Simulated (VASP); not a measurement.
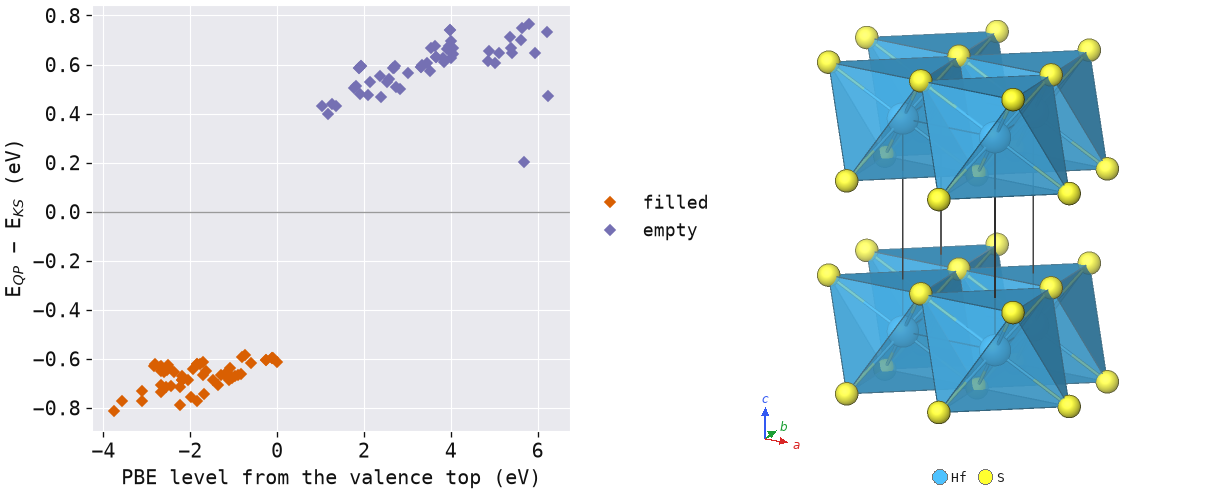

Write a caption with the findings.

Quasiparticle corrections against the Kohn-Sham levels, at the k points for which they were computed. The structure is drawn too. System: HfS2, space group P-3m1 (No. 164), 3 atoms in the cell, 1T (CdI2) bulk type. VASP; G0W0 (first step of an eigenvalue-self-consistent GW0 run) on PBE, plane waves, PAW, 6×6×2 k mesh, 400 eV cutoff.

The gap on the mesh goes from 1.04 eV in PBE to 2.08 eV, an opening of 1.04 eV. The valence top moves by −0.61 eV and the conduction bottom by +0.43 eV. A rigid shift does only roughly: within 3 eV of the edges the corrections spread by 0.2 eV among the filled and 0.3 eV among the empty levels.

These values hold for 200 empty bands and a screening cutoff of 120 eV on this mesh, not for the basis limit. Spin-orbit coupling is left out, which matters for Hf.
